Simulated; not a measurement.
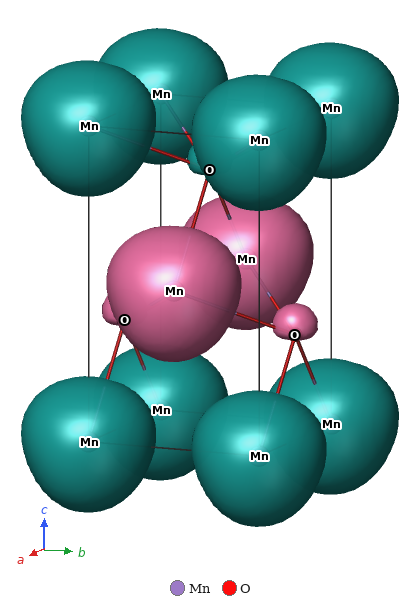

Figure. MnO. Isosurfaces of the spin density (up minus down) at +0.1 (teal) and −0.1 e/Å³ (pink), seen slightly off an axis. Sticks mark near contacts.

Space group P-6m2 (the run itself found Pmm2); a generated structure, not necessarily the stable one; built by placing these elements on a known structure type; computed pressure about −21 GPa in this cell; spin-polarised.

Computed with Kohn-Sham DFT of a periodic cell, LDA, built-in PAW.

```
CELL_PARAMETERS angstrom
0.00000 0.00000 2.89807
1.48474 2.57165 0.00000
-4.45423 2.57165 0.00000
ATOMIC_POSITIONS crystal
Mn 0.00000 0.00000 0.00000
Mn 0.00000 0.50000 0.50000
O 0.50000 0.50000 0.83333
O 0.50000 0.00000 0.33333
```

### Where is the spin, and how is it ordered?

The largest spin moments sit on Mn: +3.8 μB and −3.8 μB in one cell of 4 atoms, with smaller moments on other sites: O (±0.09 μB): antiferromagnetic in this solution, which needn't be the ground state, with some nearest magnetic neighbours parallel and some opposed. The cell of the calculation (4 atoms) carries 0.0 μB of net spin moment.

Cost: the LDA single point behind this (4 atoms in its input) took 9.5 s (wall time) on 2 threads of Arm Neoverse V2, with a peak memory of 0.43 GiB. Launch command: `dft run input.yaml --threads 2 --pin off --max-ram 5632MiB --backend cpu --events-out ev --progress --plain --runs-dir out`. The host was shared with other jobs. The program was a development build.
